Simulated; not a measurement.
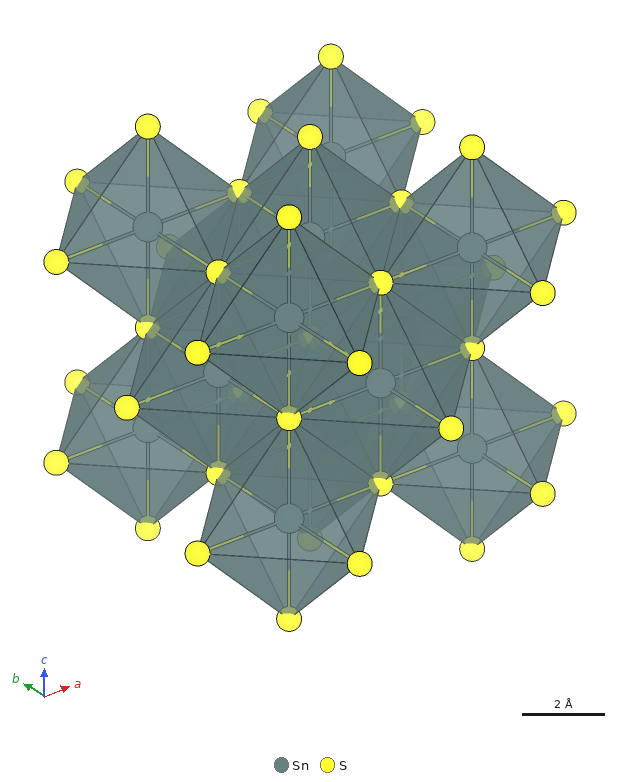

The structure (polyhedral view of the cell 4 times as large as that of the calculation, set on its symmetry axes, seen at an oblique angle; polyhedra are completed across the faces of the cell).

# Run report: SnS, band-structure calculation

System: SnS (Fm-3m, 2 atoms in the cell).
Method: DFT, PBE, plane waves, PAW, no spin polarisation.

The structure was built on a prototype by a generator. The geometry comes from this level: r2SCAN (a point of a series of strains). It belongs to a series of runs on one base structure; here: hydrostatic strain -2.0%.

The input
```yaml
crystal:
  lattice:
    - [0.0, 2.8454939159, 2.8454939159]
    - [2.8454939159, 0.0, 2.8454939159]
    - [2.8454939159, 2.8454939159, 0.0]
  atoms:
    - { symbol: Sn, position: [0.0, 0.0, 0.0] }
    - { symbol: S, position: [0.5, 0.5, 0.5] }
kpoints:
  mp_grid: { grid: [8, 8, 8] }
  band_path:
    path:
      - [0.0, 0.0, 0.0]
      - [0.5, 0.0, 0.5]
      - [0.625, 0.25, 0.625]
      - [0.375, 0.375, 0.75]
      - [0.5, 0.5, 0.5]
      - [0.5, 0.25, 0.75]
      - [0.5, 0.475, 0.525]
      - [-0.067708, -0.063843, 0.484945]
      - [-0.072998, -0.046549, 0.472656]
    npoints: 1
hamiltonian:
  xc: pbe
scf:
  occupations: { method: fermi_dirac, width: 0.02 }
  n_extra_bands: 4
output:
  forces: true
  stress: true
  eigenvalues: true
  write_density: true
  write_potential: true
  elf: true
  volumetric_format: npy
```

Run on 2 threads of AMD EPYC (Zen 3), 264 GiB of memory available, shared host.

Command:
```bash
dft run input.yaml --threads 2 --pin off --max-ram 18432MiB --backend cpu --events-out ev --progress --plain --runs-dir out
```

Log
```
scf.n_extra_bands = 4 over 10 filled bands (N_el = 20.0): the run solves 14 bands
Engine: dft, x86_64-unknown-linux-gnu
Pseudopotentials: kind: paw
Pseudopotential: Sn, paw, valence charge 14, recommended cutoff 420 eV (normal), Sn.paw
Pseudopotential: S, paw, valence charge 6, recommended cutoff 420 eV (normal), S.paw
Functional definition: PBE
  parameter kappa = 0.804
  parameter beta = 0.06672455060314922
  exchange = pbe_x(kappa = kappa, mu = beta*pi^2/3)
  correlation = pbe_c(beta = beta)
Crystal: 2 atoms, lattice volume = 46.079 Å³
Basis set: ecut = 420 eV, 893 PW (Γ), exchange–correlation on 54×54×54 points (8 copies of the dense FFT grid, shifted against one another)
Bands: 14, of which v1, the nominal top of the filled ones, is band 10 counted from 1 (9 counted from 0)
Symmetry: 48 space group operations
Space group: Fm-3m (ITA 225), of the structure as read, at distance tolerance 3.6e-5 Å
k-points: 29 of 512
Non-local potential: Sn, projectors of the file, l = 0: 2, l = 1: 2, l = 2: 2, l = 3: 2
Non-local potential: S, projectors of the file, l = 0: 2, l = 1: 2, l = 2: 2
PAW form: soft (Blöchl's): semilocal exchange-correlation on the pseudo side does not see the compensation charge
PAW one-centre angular grid: Sn, 590 points (default); XC on 64 Gauss nodes
PAW one-centre angular grid: S, 110 points (default); XC on 64 Gauss nodes
Initial density: superposition of atomic densities (neutral atoms: chi_scale 0, normalization atom), corrected by the library's trained network
Initial wavefunctions: pseudopotential atomic-orbital guess
Functional: x = pbe(κ = 0.804, μ = 0.2195149727645171), c = pbe(β = 0.06672455060314922)
SCF iter   1: F=—  HF=-6927.046607 eV  |F-HF|=—  |Δ(HF+E_count)|=         —  Δρ=6.72e-4  dr2=2.08e-4  ethr=1.77e-3  ⟨swp⟩=6.2  Hψ=2433  notcnv=0
preconditioner: auto → none  [insulator: Δε(μ)=0.702 eV  Ē_g=17.775 eV  σ=0.020 eV  W_gap=1.00  n_scr=14 (ndim 8)  ℏωp=24.5 eV  f_vac=0.000  D(μ)=0.00/eV (n_scr^D=0)  ε∞_Penn≈2.9]
SCF iter   2: F=—  HF=-6927.045330 eV  |F-HF|=—  |Δ(HF+E_count)|=   1.28e-3  Δρ=4.04e-4  dr2=5.42e-5  ethr=1.04e-6  ⟨swp⟩=2.9  Hψ=1018  notcnv=0
SCF iter   3: F=—  HF=-6927.045383 eV  |F-HF|=—  |Δ(HF+E_count)|=   5.33e-5  Δρ=1.38e-4  dr2=5.32e-6  ethr=2.71e-7  ⟨swp⟩=2.0  Hψ=691  notcnv=0
SCF iter   4: F=—  HF=-6927.045396 eV  |F-HF|=—  |Δ(HF+E_count)|=   1.27e-5  Δρ=4.74e-5  dr2=1.07e-6  ethr=2.66e-8  ⟨swp⟩=2.0  Hψ=556  notcnv=0
iter 5 did not close the SCF: its close was put off for the readings that it lacked (scf_convergence_deferred on its scf_iter line)
SCF iter   5: F=-6927.045395 eV  HF=-6927.045395 eV  |F-HF|=1.24e-8  |Δ(HF+E_count)|=   2.75e-7  Δρ=4.88e-6  dr2=1.32e-8  ethr=5.36e-9  ⟨swp⟩=2.0  Hψ=691  notcnv=0
SCF iter   6: F=-6927.045395 eV  HF=-6927.045395 eV  |F-HF|=2.19e-9  |Δ(HF+E_count)|=   3.20e-9  Δρ=1.85e-6  dr2=1.98e-9  ethr=6.61e-11  ⟨swp⟩=5.2  Hψ=2182  notcnv=0
SCF 1 converged in 6 iterations: F = -6927.045395 eV  dr2 = 1.98e-9
  greatest PAW one-centre occupation: 0.992 electrons in one spin orbital (limit 2), on the Sn atom at site 0 (counted from 0), in its partial waves of l = 2
NSCF: frozen V_eff on 9 k-points
SCF converged after 6 iterations
Free energy (F): -6927.045395 eV
Harris-Foulkes:  -6927.045395 eV  (|F-HF|=2.19e-9)
Internal energy: -6927.045395 eV  (E = F + TS)
E sigma→0 (E₀):  -6927.045395 eV
Fermi energy:    9.790926 eV
--- Per-component energies (eV) ---
  E_band       = -86.376087
  E_kinetic    = 292.813545
  E_local      = -1012.725092  (includes V_loc(G=0)·N_el)
  E_nonlocal   = -4.166623
  E_hartree    = 588.307196
  E_xc         = -481.262398
  E_vxc        = -185.108034  (∫ρ·V_xc dr)
  E_paw        = -4732.698248  (= ΣΔE_a)
  E_vpaw       = -353.802172  (= ΣTr[D̂ρ^β])
  E_aug_tail   = 0.000001  (compensation charges beyond the density's cutoff)
  E_ewald      = -1577.313776
  E_smearing   = -0.000000  (= −TS)
  E_closure    = 0.000000  (closes the sum)
  Σ components = -6927.045395   (vs F -6927.045395, Δ=0.00e0)
--- Forces (eV/Å), atoms counted from 1 ---
  atom   1  Sn    -0.00000000     0.00000000    -0.00000000
  atom   2  S      0.00000000    -0.00000000     0.00000000
  max |Σ_I F_I| component: 7.17e-30 eV/Å
--- Stress (GPa, compression-positive) ---
        5.079234       0.000000       0.000000
        0.000000       5.079234      -0.000000
        0.000000      -0.000000       5.079234
  P = ⅓ Tr σ = 5.0792 GPa (50.792 kbar)
--- Band table (eV; the first three rows and the last of 29) ---
  k-point 0: bands = ["-12.1492", "-12.1492", "-12.1492", "-12.1423", "-12.1423", "-4.9661", "4.8873", "6.6984", "6.6984", "6.6984", "14.5856", "14.5856", "14.5856", "15.3252"]
  k-point 1: bands = ["-12.1486", "-12.1478", "-12.1478", "-12.1422", "-12.1422", "-4.8280", "3.9773", "6.7178", "6.7178", "7.4715", "13.3555", "13.5699", "13.5699", "15.6118"]
  k-point 2: bands = ["-12.1514", "-12.1514", "-12.1472", "-12.1350", "-12.1350", "-4.4485", "2.5734", "6.7825", "6.7825", "8.4728", "11.8973", "12.2150", "12.2150", "15.9396"]
  k-point 28: bands = ["-12.1789", "-12.1399", "-12.1395", "-12.1395", "-12.1159", "-3.2754", "2.3569", "4.0540", "4.0540", "8.4389", "11.3092", "13.9994", "13.9994", "17.3675"]
```

File bands.tsv
```
# k_distance	band_0	band_1	band_2	band_3	band_4	band_5	band_6	band_7	band_8	band_9	band_10	band_11	band_12	band_13
# fermi_ev = 9.790926
# lock_threshold_ev = 1e-6
# [0, 0, 0] at k_distance = 0.000000
# [0.5, 0, 0.5] at k_distance = 1.104059
# [0.625, 0.25, 0.625] at k_distance = 1.494403
# [0.375, 0.375, 0.75] at k_distance = 2.170498
# [0.5, 0.5, 0.5] at k_distance = 2.846593
# [0.5, 0.25, 0.75] at k_distance = 3.627280
# [0.5, 0.475, 0.525] at k_distance = 4.329899
# [-0.067708, -0.063843, 0.484945] at k_distance = 5.509894
# [-0.072998, -0.046549, 0.472656] at k_distance = 5.558174
# levels_relative_to = fermi_ev
# free_energy_ev = -6927.045395
# largest_residual_norms_ev = 7.037e-4 7.508e-4 6.457e-4 6.402e-4 6.776e-4 1.078e-3 1.159e-3 1.658e-3 1.926e-3 2.451e-3 2.422e-3 6.245e-4 1.146e-3 3.113e-3
0.000000	-21.940101	-21.940101	-21.940101	-21.933256	-21.933256	-14.757062	-4.903644	-3.092505	-3.092505	-3.092505	4.794665	4.794665	4.794665	5.534305
1.104059	-21.986691	-21.953270	-21.919044	-21.906809	-21.906809	-13.103352	-6.581022	-6.146513	-4.575956	-4.575956	2.504900	5.493633	5.493633	5.553069
1.494403	-21.972863	-21.940506	-21.928146	-21.915738	-21.911287	-13.112994	-7.608437	-6.130134	-4.074872	-2.960090	2.864094	3.564115	4.854546	5.421262
2.170498	-21.972863	-21.940506	-21.928146	-21.915738	-21.911287	-13.112994	-7.608437	-6.130134	-4.074872	-2.960090	2.864094	3.564115	4.854546	5.421262
2.846593	-21.949219	-21.949219	-21.936415	-21.913698	-21.913698	-13.511409	-8.889662	-2.859891	-2.859891	-0.332298	0.600787	1.103791	1.103791	8.175935
3.627280	-21.969826	-21.930812	-21.930434	-21.930434	-21.906788	-13.066285	-7.434016	-5.736911	-5.736911	-1.352072	1.518265	4.208477	4.208477	7.576604
4.329899	-21.949645	-21.948713	-21.936147	-21.914203	-21.913716	-13.501608	-8.869242	-3.005167	-2.898652	-0.199620	0.181085	1.166670	1.564460	8.074691
5.509894	-21.949883	-21.948129	-21.935817	-21.914651	-21.914325	-13.503697	-8.815405	-3.221551	-2.902234	-0.060193	-0.059968	1.197244	1.958467	7.914826
5.558174	-21.950083	-21.948140	-21.935833	-21.914764	-21.913823	-13.492945	-8.839943	-3.167966	-2.935295	-0.069357	-0.068583	1.233477	1.883728	7.963211
```

File v_z.tsv
```
# z_ang	v_es[eV]	v_tot[eV]
# format = dft-planar-average/11
# xc	pbe
# density_cutoff_ev	1680
# datasets	Sn=:simpson_from_first_knot:soft	S=:simpson_from_first_knot:soft
# lattice	0.000000000	2.845493916	2.845493916
# lattice	2.845493916	0.000000000	2.845493916
# lattice	2.845493916	2.845493916	0.000000000
# sites	2
# site	50	0.000000000	0.000000000	0.000000000
# site	16	2.845493916	2.845493916	2.845493916
0.000000	8.407321e0	-3.071779e0
0.149042	8.208179e0	-3.172910e0
0.298084	7.689850e0	-3.421989e0
0.447126	7.054085e0	-3.675401e0
0.596168	6.544440e0	-3.771388e0
0.745210	6.339517e0	-3.617606e0
0.894252	6.450492e0	-3.266941e0
1.043295	6.633542e0	-2.994968e0
1.192337	6.573478e0	-3.076910e0
1.341379	6.170581e0	-3.548233e0
1.490421	5.631043e0	-4.210822e0
1.639463	5.234690e0	-4.791576e0
1.788505	5.035062e0	-5.169316e0
1.937547	4.959292e0	-5.347644e0
2.086589	4.959292e0	-5.347644e0
2.235631	5.035062e0	-5.169316e0
2.384673	5.234690e0	-4.791576e0
2.533715	5.631043e0	-4.210822e0
2.682757	6.170581e0	-3.548233e0
2.831799	6.573478e0	-3.076910e0
2.980842	6.633542e0	-2.994968e0
3.129884	6.450492e0	-3.266941e0
3.278926	6.339517e0	-3.617606e0
3.427968	6.544440e0	-3.771388e0
3.577010	7.054085e0	-3.675401e0
3.726052	7.689850e0	-3.421989e0
3.875094	8.208179e0	-3.172910e0
```

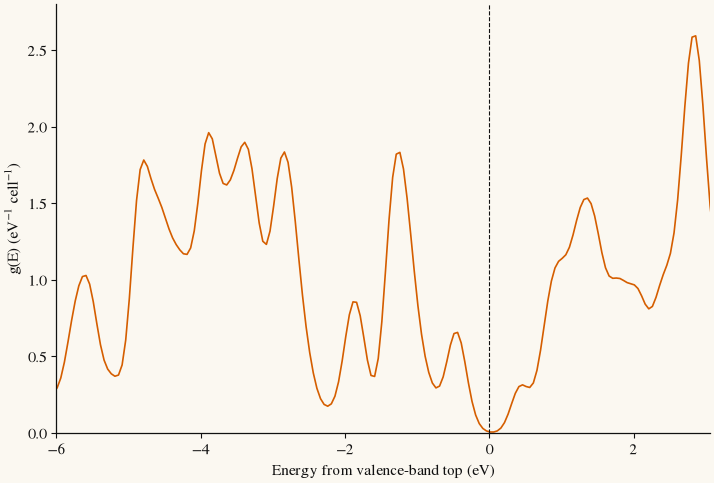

Density of states (the curve is built from the levels of the k mesh with Gaussians 0.3 eV wide, which also blur the band edges), with energies from the valence-band top. There is a gap of 0.70 eV on the k-point mesh. Small ripples come from the finite k-point mesh.

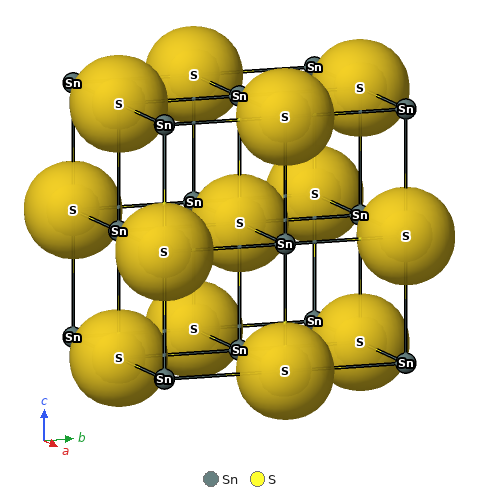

Isosurface of the ELF at 0.75 (yellow), seen slightly off an axis. Core shells and regions of very low density are left out. Sticks mark near contacts. The outline is the cell set on symmetry axes. Profiles from the grid: Sn–S (2.85 Å): the ELF peaks at about 0.85 in the valence shell of S, 0.8 Å from its nucleus, and drops to about 0.30 between the two atoms. The fields are those of the smooth PAW valence density.

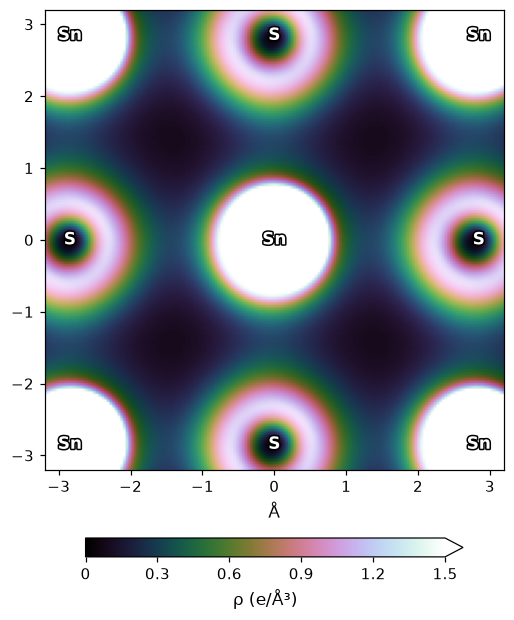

Valence electron density on the (010) plane of the conventional cell. Atoms in the plane: Sn and S. Sn–S (2.85 Å): ρ at the midpoint is about 0.27 e/Å³. Away from the nuclei the density in this plane falls to 0.07 e/Å³ at its lowest.

Results in brief

- outcome: converged
- space group (tolerance 0.01 Å): Fm-3m (225)
- electrons treated: 20
- free energy: −6927.0454 eV
- Fermi energy: 9.791 eV
- band gap: none (metallic)
- pressure: 5.08 GPa
- largest force (length of the vector): under 0.001 eV/Å
- wall time: 0.78 s (CPU time 1.3 s)
- peak memory: 0.45 GiB

The cell is under a pressure of 5.1 GPa at this level, so it is not at its volume of zero pressure.
